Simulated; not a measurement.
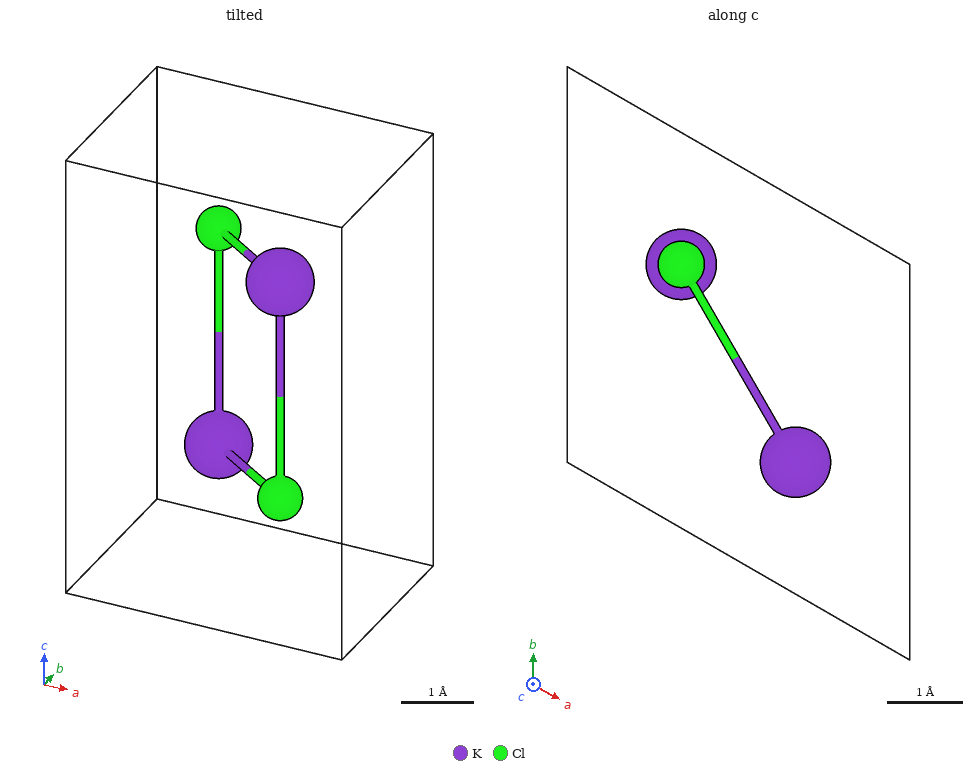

Crystal structure, ball-and-stick style, seen slightly off an axis and along the c axis. Lines trace the edges of the conventional unit cell.

KCl, space group P6_3/mmc (No. 194), a = 5.344 Å, b = 5.344 Å, c = 6.239 Å, α = 90.00°, β = 90.00°, γ = 120.00°. The structure was taken from a structure type filled with these elements by a generator (whether the compound takes this form wasn't checked). Earlier steps of the study may have refined or changed the cell and positions. It was the input of a calculation with the program.

This one geometry was computed with an electronic-structure code (DFT, plane waves, PAW) at six levels of theory: LDA, dielectric-dependent PBE0 (fraction 1/eps_inf of PBE), HSE06, PBE0, PBE and LC-wPBE. It was relaxed beforehand with r2SCAN.

**Which level gives the highest pressure at this volume, and what does that say about its equilibrium volume?**

Highest: dielectric-dependent PBE0 (fraction 1/eps_inf of PBE) (0.0 GPa), HSE06 (0.3 GPa), PBE0 (0.2 GPa), PBE (0.4 GPa) and LC-wPBE (0.3 GPa), which points to the largest equilibrium volume. Lowest, with the smallest volume: LDA (-1.5 GPa). Levels within 0.5 GPa of each other can't be told apart.

**How does the band gap change with the level of theory?**

LDA: a gap of 4.43 eV, direct; PBE: a gap of 4.77 eV, direct; HSE06: a gap of 6.02 eV, direct; PBE0: a gap of 6.76 eV, direct; dielectric-dependent PBE0 (fraction 1/eps_inf of PBE): a gap of 8.74 eV, direct; LC-wPBE: a gap of 11.32 eV, direct.

**Collect the results in a table.**

| level | cutoff (eV) | k-mesh of the run's cell | gap (eV) | pressure (GPa) |
| --- | --- | --- | --- | --- |
| LDA | 420 | 6×6×4 | 4.43 | -1.5 |
| dielectric-dependent PBE0 (fraction 1/eps_inf of PBE) | 420 | 6×6×4 | 8.74 | 0.0 |
| HSE06 | 420 | 6×6×4 | 6.02 | 0.3 |
| PBE0 | 420 | 6×6×4 | 6.76 | 0.2 |
| PBE | 420 | 6×6×4 | 4.77 | 0.4 |
| LC-wPBE | 420 | 6×6×4 | 11.32 | 0.3 |

Gaps are taken on the k-mesh, the band path or extra points of each run.

Timing: 6 timed runs behind this (inputs of 4 atoms) needed 2.5 s to 8.9 min of wall time each (median 3.6 min), on 2 threads (processor not recorded). Among them: LDA single point, 2.5 s; PBE band structure, 7.3 s; LC-wPBE single point, 1.8 min; PBE0 single point, 6.7 min; HSE06 single point, 8.9 min. This isn't a like-for-like benchmark. The program was a development build.
